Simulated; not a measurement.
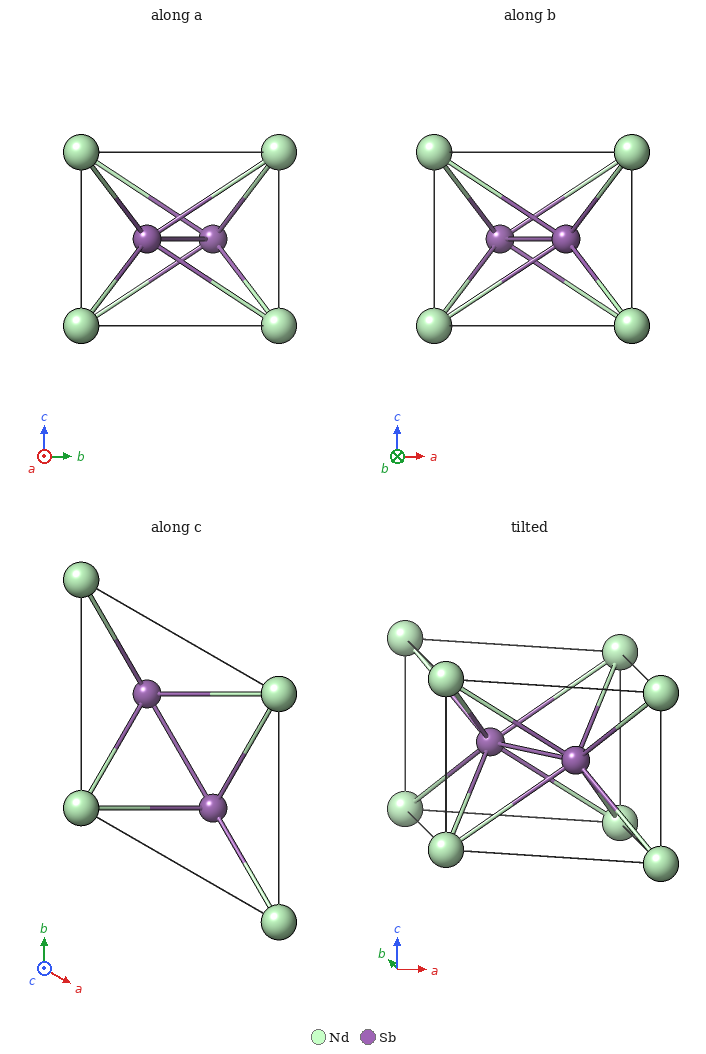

The figure gives a ball-and-stick picture of the atoms, viewed along the a axis, along the b axis, along the c axis and slightly off an axis. The parallelepiped is the conventional unit cell.

Lattice parameters: a = 5.147 Å, b = 5.147 Å, c = 3.915 Å, α = 90.00°, β = 90.00°, γ = 120.00°.

Put the structure into a table of Wyckoff sites.

Answer. Space group P6/mmm (No. 191).
```tsv
atom	site	x	y	z
Nd	1a	0.0000	0.0000	0.0000
Sb	2d	0.3333	0.6667	0.5000
```

Its origin is a structure type filled with these elements by a generator (whether the compound takes this form wasn't checked). This is the structure after a relaxation with DFT PBE, scalar-relativistic, plane waves, PAW; 4f electrons in the core of a trivalent norm-conserving potential.

The PBE cell relaxation behind this (3 atoms in its input) needed 2.1 min of wall time on one thread of Arm Neoverse V1, with a peak memory of 0.7 GiB. The host was shared with other jobs. The program was a development build.
